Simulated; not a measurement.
**Geometry relaxation, with input and output: PtS2 (part 2 of 2)**

PtS2 (R-3m, 3 atoms in the cell); DFT, r2SCAN+rVV10, plane waves, PAW, no spin polarisation; cutoff 500 eV, 8×8×8 k-mesh, Fermi–Dirac smearing of 0.02 eV. The structure was built on a prototype by a generator. The geometry comes from this level: pbe-d3bj.

Geometry of the input (Å; fractional positions):
```
1.7717  1.0229  5.3380
-1.7717  1.0229  5.3380
0.0000  -2.0458  5.3380
Pt 0.0000  0.0000  0.0000
S  0.2562  0.2562  0.2562
S  0.7438  0.7438  0.7438
```

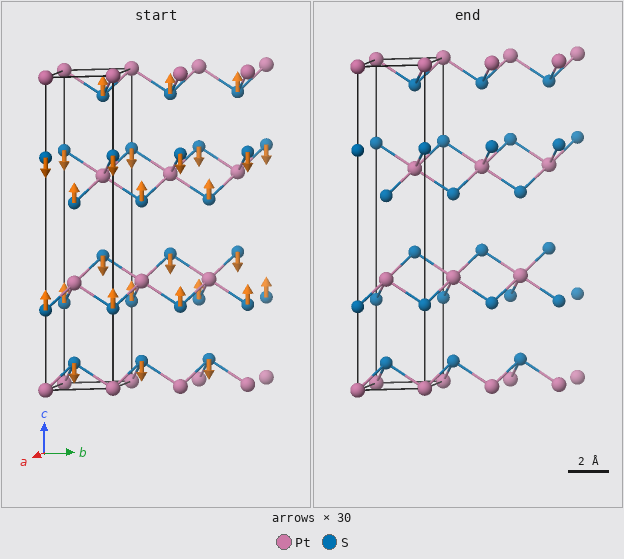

Before (left) and after (right) the relaxation, at one scale (ball-and-stick view of the cell 3 times as large as that of the calculation, set on its symmetry axes, repeated 1 × 3 × 1, seen slightly off an axis). The orange arrows give the displacements (without the part carried along by the change of the cell), magnified 30 times. Over 3 geometry steps the energy falls by 2.9 meV per atom. Largest force component: 0.081 eV/Å at the start, 0.0014 eV/Å at the end. The pressure goes from −0.17 to −0.02 GPa. The largest moves relative to the cell, 0.035 Å, are those of S2 and S3. Pt stays in place. Cell: a = b 3.543 → 3.529 Å (−0.4 %), c 16.014 → 16.569 Å (+3.5 %). Volume +2.6 %. The space group stays R-3m (No. 166). A last SCF at the same geometry on a re-selected plane-wave basis shifts the energy by −0.1 meV per atom. (Atoms are counted from 1 in the order of the input.)

```
basis re-selected at this cell: Δ(F+E_penalty+E_count) = -3.553e-4 eV, ΔP = +0.002 GPa vs the last step (what re-selecting the basis moved, of the pressure what is left beyond the Pulay correction that the steps carried, after the strain that the cell walked since its last selection, with what the two solves' SCF thresholds leave and, on support functions, any second-order correction that the steps lacked; it is no measure of the basis error at this ecutwfc). The dense FFT grid was sized anew with the basis: this SCF ran on 30×50×30 points, the steps before it on 30×48×30, so part of this shift can come from that change (see relax.cell in the input reference). This SCF's stress stands 2.15e-2 GPa from its target on what of the cell is left free (relax.cell.stress_tol is 5.00e-2 GPa) and its largest allowed force component is 1.42e-3 eV/Å (relax.f_tol is 5.00e-3 eV/Å): within both
SCF converged after 6 iterations
Free energy (F): -14345.627932 eV
Harris-Foulkes:  -14345.627932 eV  (|F-HF|=1.82e-12)
Internal energy: -14345.627932 eV  (E = F + TS)
E sigma→0 (E₀):  -14345.627932 eV
Fermi energy:    9.565135 eV
--- Per-component energies (eV) ---
  E_band       = -380.358713
  E_kinetic    = 849.062032
  E_local      = -3426.707868  (includes V_loc(G=0)·N_el)
  E_nonlocal   = 256.504294
  E_hartree    = 1371.401566
  E_xc         = -429.103782
  E_vxc        = -525.823619  (∫ρ·V_xc dr)
  E_paw        = -10697.829856  (= ΣΔE_a)
  E_vpaw       = -306.697182  (= ΣTr[D̂ρ^β])
  E_aug_tail   = 0.000123  (compensation charges beyond the density's cutoff)
  E_vtau       = 30.500403  (kinetic-family band-sum trace: ∫τ·v_τ [+ j·A + Jᵃ·Aᵃ] dr)
  E_ewald      = -2268.503411
  E_core_change = -0.451028  (= ΣΔE_core)
  E_smearing   = -0.000000  (= −TS)
  E_closure    = -0.000000  (closes the sum)
  Σ components = -14345.627932   (vs F -14345.627932, Δ=0.00e0)
--- Forces (eV/Å), atoms counted from 1 ---
  atom   1  Pt     0.00000000     0.00000000    -0.00000000
  atom   2  S     -0.00000000     0.00000000     0.00142003
  atom   3  S      0.00000000    -0.00000000    -0.00142003
  max |Σ_I F_I| component: 6.94e-18 eV/Å
--- Stress (GPa, compression-positive) ---
       -0.021537      -0.000000      -0.000000
       -0.000000      -0.021537       0.000000
       -0.000000       0.000000      -0.009428
  P = ⅓ Tr σ = -0.0175 GPa (-0.175 kbar)
--- Band table (eV; the first three rows and the last of 65) ---
  k-point 0: bands = ["-92.1370", "-45.7401", "-45.7401", "-45.6590", "-6.2989", "-3.6838", "2.4943", "2.7153", "2.7153", "5.4393", "5.4393", "7.3634", "8.3332", "8.3332", "8.8834", "11.9160", "11.9160", "14.8600", "15.1988"]
  k-point 1: bands = ["-92.1369", "-45.7439", "-45.7410", "-45.6585", "-6.0891", "-3.7575", "2.6672", "2.8389", "2.8411", "5.1389", "5.2877", "6.9452", "8.2197", "8.4087", "8.9536", "11.1133", "11.6535", "15.6303", "15.9767"]
  k-point 2: bands = ["-92.1367", "-45.7529", "-45.7433", "-45.6573", "-5.5233", "-3.9229", "2.8083", "3.1114", "3.5069", "4.1883", "5.1436", "6.3966", "7.7995", "8.2052", "8.5049", "10.6752", "11.3831", "15.3772", "17.1000"]
  k-point 64: bands = ["-92.1370", "-45.7401", "-45.7401", "-45.6590", "-6.1135", "-4.1016", "2.7332", "2.7332", "3.4093", "5.4439", "5.4439", "6.8809", "8.0091", "8.1863", "8.1863", "12.0610", "12.0610", "15.2382", "16.8104"]
--- Relaxed structure (4 steps of the walk, 4 accepted, 1 SCFs on fresh bases) ---
  F+E_penalty+E_count = -14345.62793152 eV   max|allowed force component| = 1.420e-3 eV/Å   (the final SCF, on the basis selected at the relaxed cell)
  cell:  # Å, volume = 59.5641 Å³
    - [1.7644428792917985, 1.018701571328838, 5.523047112265308]
    - [-1.7644428792917985, 1.018701571328838, 5.523047112265308]
    - [-2.109368807816597e-34, -2.037403142657676, 5.523047112265308]
  atoms:
    - { symbol: Pt, position: [4.513563711707657e-20, 4.513563711707657e-20, 4.513563711707657e-20] }
    - { symbol: S, position: [0.2583047973599491, 0.2583047973599491, 0.2583047973599491] }
    - { symbol: S, position: [0.741695202640051, 0.741695202640051, 0.741695202640051] }
```

**File rho_z.tsv**
```
# z_ang	rho[e/angstrom^3]
# format = dft-planar-average/11
# lattice	1.764442879	1.018701571	5.523047112
# lattice	-1.764442879	1.018701571	5.523047112
# lattice	-0.000000000	-2.037403143	5.523047112
# sites	3
# site	78	-0.000000000	0.000000000	0.000000000
# site	16	-0.000000000	-0.000000000	4.279888695
# site	16	-0.000000000	0.000000000	12.289252641
0.000000	9.676132e-1
0.196228	9.528066e-1
0.392457	9.076344e-1
0.588685	8.323672e-1
0.784914	7.326161e-1
0.981142	6.206438e-1
1.177371	5.121066e-1
1.373599	4.204258e-1
1.569828	3.528925e-1
1.766056	3.093966e-1
1.962285	2.837653e-1
2.158513	2.684058e-1
2.354742	2.582805e-1
2.550970	2.510906e-1
2.747199	2.463410e-1
2.943427	2.446136e-1
3.139656	2.463410e-1
3.335884	2.510906e-1
3.532113	2.582805e-1
3.728341	2.684058e-1
3.924570	2.837653e-1
4.120798	3.093966e-1
4.317027	3.528925e-1
4.513255	4.204258e-1
4.709484	5.121066e-1
4.905712	6.206438e-1
5.101941	7.326161e-1
5.298169	8.323672e-1
5.494398	9.076344e-1
5.690626	9.528066e-1
```

**File v_z.tsv**
```
# z_ang	v_es[eV]	v_tot[eV]
# format = dft-planar-average/11
# xc	r2scan
# density_cutoff_ev	2500
# datasets	Pt=:simpson_from_first_knot:soft:shift=0	S=:simpson_from_first_knot:soft:shift=0
# lattice	1.764442879	1.018701571	5.523047112
# lattice	-1.764442879	1.018701571	5.523047112
# lattice	-0.000000000	-2.037403143	5.523047112
# sites	3
# site	78	-0.000000000	0.000000000	0.000000000
# site	16	-0.000000000	-0.000000000	4.279888695
# site	16	-0.000000000	0.000000000	12.289252641
0.000000	9.913937e-1	-1.209417e1
0.196228	9.848798e-1	-1.205492e1
0.392457	1.030131e0	-1.187694e1
0.588685	1.269972e0	-1.139918e1
0.784914	1.798500e0	-1.051674e1
0.981142	2.609051e0	-9.278846e0
1.177371	3.617306e0	-7.837097e0
1.373599	4.697557e0	-6.370665e0
1.569828	5.718171e0	-4.997452e0
1.766056	6.577260e0	-3.779628e0
1.962285	7.250289e0	-2.765989e0
2.158513	7.812305e0	-1.939881e0
2.354742	8.362064e0	-1.194228e0
2.550970	8.907182e0	-4.906124e-1
2.747199	9.336685e0	1.734233e-2
2.943427	9.501723e0	1.915443e-1
3.139656	9.336685e0	1.734233e-2
3.335884	8.907182e0	-4.906124e-1
3.532113	8.362064e0	-1.194228e0
3.728341	7.812305e0	-1.939881e0
3.924570	7.250289e0	-2.765989e0
4.120798	6.577260e0	-3.779628e0
4.317027	5.718171e0	-4.997452e0
4.513255	4.697557e0	-6.370665e0
4.709484	3.617306e0	-7.837097e0
4.905712	2.609051e0	-9.278846e0
5.101941	1.798500e0	-1.051674e1
5.298169	1.269972e0	-1.139918e1
5.494398	1.030131e0	-1.187694e1
5.690626	9.848798e-1	-1.205492e1
```

**Trajectory as extended XYZ (Å, eV, eV/Å), 5 frames, from step=1 to step=5**
```
3
Lattice="1.7717 1.0229 5.3380 -1.7717 1.0229 5.3380 0.0000 -2.0458 5.3380" Properties=species:S:1:pos:R:3:forces:R:3 step=1 energy=-14345.61895 pressure_GPa=-0.17
Pt    0.0000    0.0000    0.0000    0.0000   0.0000   0.0000
S     0.0000    0.0000    4.1023    0.0000   0.0000   0.0806
S     0.0000    0.0000   11.9116    0.0000   0.0000  -0.0806
3
Lattice="1.7689 1.0213 5.5240 -1.7689 1.0213 5.5240 0.0000 -2.0425 5.5240" Properties=species:S:1:pos:R:3:forces:R:3 step=2 energy=-14345.62593 pressure_GPa=0.18
Pt    0.0000    0.0000    0.0000    0.0000   0.0000   0.0000
S     0.0000    0.0000    4.2939    0.0000   0.0000  -0.1189
S     0.0000    0.0000   12.2782    0.0000   0.0000   0.1189
3
Lattice="1.7624 1.0175 5.5281 -1.7624 1.0175 5.5281 0.0000 -2.0350 5.5281" Properties=species:S:1:pos:R:3:forces:R:3 step=3 energy=-14345.62749 pressure_GPa=0.14
Pt    0.0000    0.0000    0.0000    0.0000   0.0000   0.0000
S     0.0000    0.0000    4.2824    0.0000   0.0000   0.0056
S     0.0000    0.0000   12.3019    0.0000   0.0000  -0.0056
3
Lattice="1.7644 1.0187 5.5230 -1.7644 1.0187 5.5230 0.0000 -2.0374 5.5230" Properties=species:S:1:pos:R:3:forces:R:3 step=4 energy=-14345.62758 pressure_GPa=-0.02
Pt    0.0000    0.0000    0.0000    0.0000   0.0000   0.0000
S     0.0000    0.0000    4.2799    0.0000   0.0000   0.0016
S     0.0000    0.0000   12.2893    0.0000   0.0000  -0.0016
3
Lattice="1.7644 1.0187 5.5230 -1.7644 1.0187 5.5230 0.0000 -2.0374 5.5230" Properties=species:S:1:pos:R:3:forces:R:3 step=5 energy=-14345.62793 pressure_GPa=-0.02
Pt    0.0000    0.0000    0.0000    0.0000   0.0000   0.0000
S     0.0000    0.0000    4.2799    0.0000   0.0000   0.0014
S     0.0000    0.0000   12.2893    0.0000   0.0000  -0.0014
```

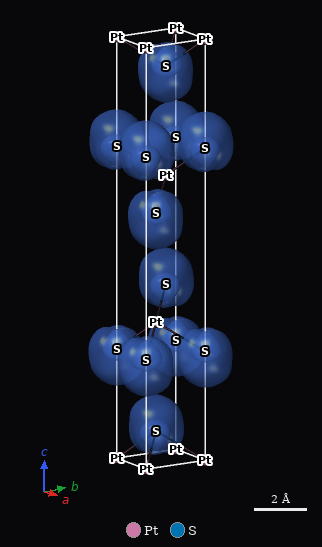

Isosurface of the ELF at 0.7 (blue), seen slightly off an axis. Core shells and regions of very low density are left out. Sticks mark near contacts. The outline is the cell set on symmetry axes. Profiles from the grid: Pt–S (2.39 Å): the ELF is about 0.50 at the midpoint. The plotted fields are those of the smooth pseudo-waves, so they aren't physical inside the PAW spheres.

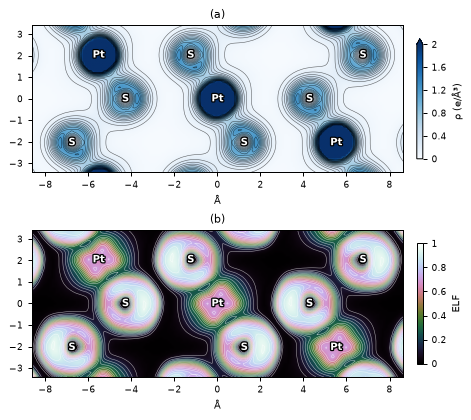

(a) valence electron density; (b) electron localisation function on the (110) plane of the conventional cell. The section cuts through Pt and S sites. Pt–S (2.39 Å): the density is about 0.68 e/Å³ at the midpoint; the ELF is about 0.50 at the midpoint. Away from the nuclei the density in this plane falls to 0.009 e/Å³ at its lowest. The strong features right at Pt lie inside the PAW spheres (semicore, d or f shells) and say nothing about bonding.

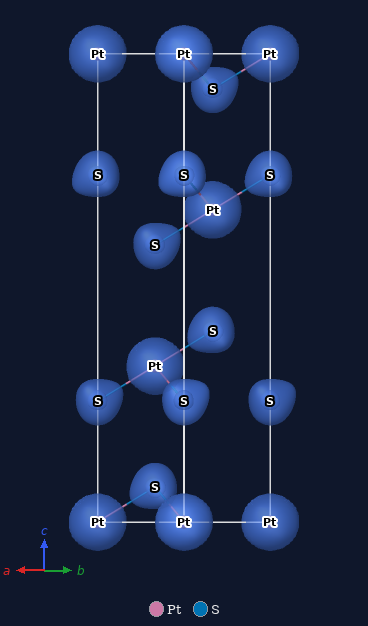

Isosurface of the valence pseudo-density at 0.8 e/Å³ (blue), seen along [110]. Sticks mark near contacts. The outline is the cell set on symmetry axes. At this value the density breaks into separate islands; it holds about 60 % of the electrons treated as valence (semicore included). It is pinched off along the Pt–S (2.39 Å) contacts. On the grid the lowest density along these lines, outside the cores, is 0.68 e/Å³ (Pt–S, 2.39 Å).

**Results in brief**

- outcome: converged
- space group (tolerance 0.01 Å): R-3m (166)
- electrons treated: 30
- free energy: −14345.6279 eV
- Fermi energy: 9.565 eV
- gap on the k-point mesh: 1.19 eV
- pressure: −0.02 GPa
- final volume: 59.56 Å³
- largest force (length of the vector) at the end: 0.001 eV/Å
- final cell: a = 5.887 Å, b = 5.887 Å, c = 5.887 Å, α = 34.88°, β = 34.88°, γ = 34.88°
- hardware: 2 threads of Arm Neoverse V1, 24 GiB of memory available, shared host
- wall time: 42 s (CPU time 83 s)
- peak memory: 0.62 GiB

Spin–orbit coupling is left out, which matters for Pt.
